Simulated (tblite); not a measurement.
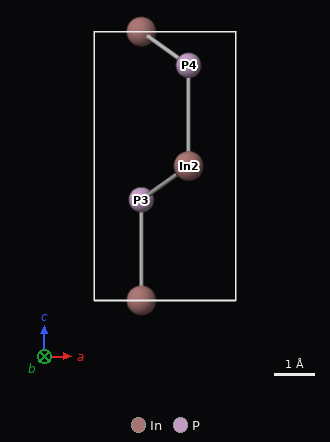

The input geometry (ball-and-stick view of the cell of the calculation, along the b axis; atoms are numbered from 1 in the order of the input).

# Single-point calculation, with input and output: InP

System: InP (4 atoms in the cell).
Method: GFN1-xTB tight binding on a periodic cluster of cells at the zone centre (tblite 0.8.0).

The structure was built on a prototype by a generator. The run did not end well. The geometry comes from this level: r2SCAN.

### The input
```python
import json
from ase import Atoms
from ase.build import make_supercell
from ase.units import Bohr, GPa, Hartree
from tblite.interface import Calculator

atoms = Atoms(['In', 'In', 'P', 'P'],
              cell=[[4.170259, 0.0, -0.0], [-2.085129, 3.61155, -0.0], [-0.0, -0.0, 6.84488]],
              scaled_positions=[[0.333333, 0.666667, 0.000248], [0.666667, 0.333333, 0.500248], [0.333333, 0.666667, 0.374752], [0.666667, 0.333333, 0.874752]],
              pbc=True)
cluster = make_supercell(atoms, [[3, 0, 0], [0, 3, 0], [0, 0, 2]])
calc = Calculator('GFN1-xTB', cluster.numbers, cluster.positions / Bohr, lattice=cluster.cell[:] / Bohr, periodic=cluster.pbc)
calc.set('temperature', 0.02 / Hartree)
calc.set('max-iter', 150)
res = calc.singlepoint()
levels = res.get('orbital-energies') * Hartree
nv = round(res.get('orbital-occupations').sum() / 2)
cells = len(cluster) // len(atoms)
out = {'energy_per_cell': res.get('energy') * Hartree / cells, 'homo': levels[nv - 1], 'lumo': levels[nv],
       'stress': (-res.get('virial') * Hartree / cluster.get_volume() / GPa).tolist(), 'charges': res.get('charges')[:len(atoms)].tolist(), 'electrons': 2 * nv / cells}
json.dump(out, open('results.json', 'w'))
for key, value in out.items():
    print(key, value)
```

Machine: 1 thread of Intel Xeon @ 2.90GHz (Ice Lake), 16 GiB of memory available, shared host.

Run as:
```bash
python run.py
```

### Log
```
------------------------------------------------------------
  cycle        total energy    energy error   density error
------------------------------------------------------------
      1     0.1796040887482   0.0000000E+00             NaN
------------------------------------------------------------

tblite.exceptions.TBLiteRuntimeError: (sygvd) failed to solve eigenvalue problem. info=152
```

### What the run reported

- outcome: ended with an error
- space group (tolerance 0.01 Å): P6₃mc (186)
- wall time: 2.7 s
- peak memory: 0.14 GiB

The run ended with an error.
